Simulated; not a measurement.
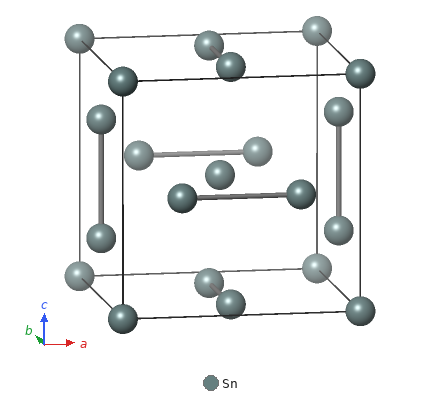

The structure; the drawing may span several cells.

Given this structure, the input geometry of an electronic-structure calculation (not necessarily at equilibrium); the starting structure was generated, so it need not be a known form of this composition, written in its standard cell:

Space group Pm-3n (No. 223). a = 6.175 Å, b = 6.175 Å, c = 6.175 Å, α = 90.00°, β = 90.00°, γ = 90.00°
```tsv
atom	site	symmetry	x	y	z
Sn	2a	m-3.	0.0000	0.0000	0.0000
Sn	6c	-4m.2	0.2500	0.0000	0.5000
```

**Predict the [111] zone-axis pattern (80 kV, kinematic, B = 1 Å²).**

The spots form a hexagonal net with both shortest vectors at d = 4.37 Å, 60.0° apart. They are 0 -1 1 (itself too weak to see) and 1 -1 0 (itself too weak to see). The pattern has symmetry 6mm. Reflections such as 0 1 -1, 1 -1 0, 1 0 -1 are allowed by the space group alone, but for these atoms absent or too weak to see.

Strongest reflections with d > 1.25 Å, one of each family (|F|² from tabulated Gaussian fits of the electron scattering factors, times a small damping for the curvature of the Ewald sphere):

```tsv
hkl	d (Å)	I (strongest = 100)
2 -1 -1	2.521	100
3 -1 -2	1.650	42
```

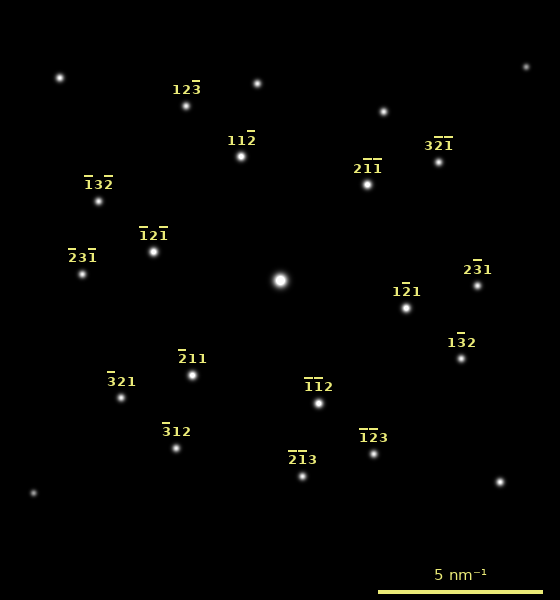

Calculated pattern, seen from the source side with [111] pointing towards the source.

The run behind this (8 atoms in its input) took 3.9 s of wall time on 4 threads of Arm Neoverse V1, with a peak memory of 0.72 GiB. Launch command: `dft run input.yaml --threads 4 --pin off --max-ram 8192MiB --backend cpu --events-out ev --progress --plain --runs-dir out`. The host was shared with other jobs. The program was a development build.
